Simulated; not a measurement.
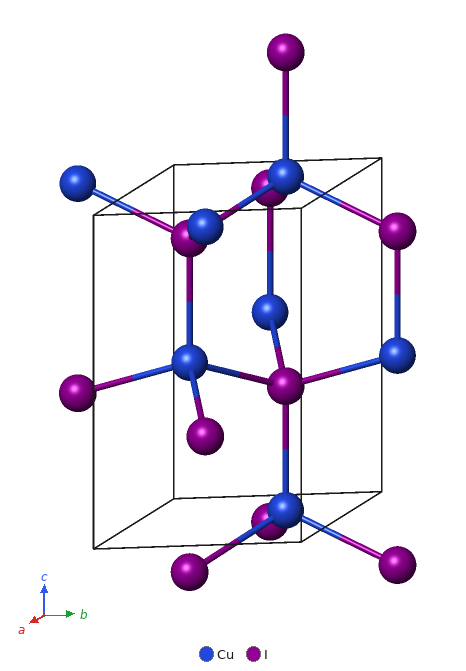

The image is a ball-and-stick drawing of a crystal, viewed slightly off an axis. The lines enclose the conventional unit cell; boundary atoms appear with their images. Atoms of adjacent cells appear where they bond to atoms in the box.

CuI, wurtzite, space group P6_3mc (No. 186), a = 4.246 Å, b = 4.246 Å, c = 7.001 Å, α = 90.00°, β = 90.00°, γ = 120.00°. The starting point was a structure type filled with these elements by a generator (whether the compound takes this form wasn't checked). Earlier steps of the study may have refined or changed the cell and positions. A calculation with the program used it as input.

This one geometry was computed with an electronic-structure code (DFT, plane waves, PAW) at six levels of theory: LDA, r2SCAN, PBE, PBE0, HSE06 and dielectric-dependent PBE0 (fraction 1/eps_inf of PBE). It was relaxed beforehand with r2SCAN.

### Which level gives the highest pressure at this volume, and what does that say about its equilibrium volume?

Highest: PBE (1.1 GPa), PBE0 (1.3 GPa), HSE06 (1.4 GPa) and dielectric-dependent PBE0 (fraction 1/eps_inf of PBE) (1.2 GPa), which points to the largest equilibrium volume. Lowest, with the smallest volume: LDA (-3.8 GPa). Levels within 0.5 GPa of each other can't be told apart.

### How does the band gap change with the level of theory?

LDA: a gap of 1.03 eV, direct; PBE: a gap of 1.21 eV, direct; r2SCAN: a gap of 1.72 eV, direct; dielectric-dependent PBE0 (fraction 1/eps_inf of PBE): a gap of 2.58 eV, direct; HSE06: a gap of 2.71 eV, direct; PBE0: a gap of 3.37 eV, direct.

### Collect the results in a table.

| level | cutoff (eV) | k-mesh of the run's cell | gap (eV) | pressure (GPa) |
| --- | --- | --- | --- | --- |
| LDA | 420 | 12×12×4 | 1.03 | -3.8 |
| r2SCAN | 500 | 12×12×4 | 1.72 | 0.0 |
| PBE | 420 | 12×12×4 | 1.21 | 1.1 |
| PBE0 | 420 | 6×6×4 | 3.37 | 1.3 |
| HSE06 | 420 | 6×6×4 | 2.71 | 1.4 |
| dielectric-dependent PBE0 (fraction 1/eps_inf of PBE) | 420 | 6×6×4 | 2.58 | 1.2 |

Gaps are taken on the k-mesh or band path of each run.

Timing: 6 timed runs behind this (inputs of 4 atoms) needed 29 s to 12 min of wall time each (median 4.6 min), on 2 threads (processor not recorded). Among them: LDA single point, 29 s; PBE band structure, 44 s; r2SCAN single point, 66 s; HSE06 single point, 8.1 min; PBE0 single point, 8.2 min. Each time covers all that its run computed. The program was a development build.
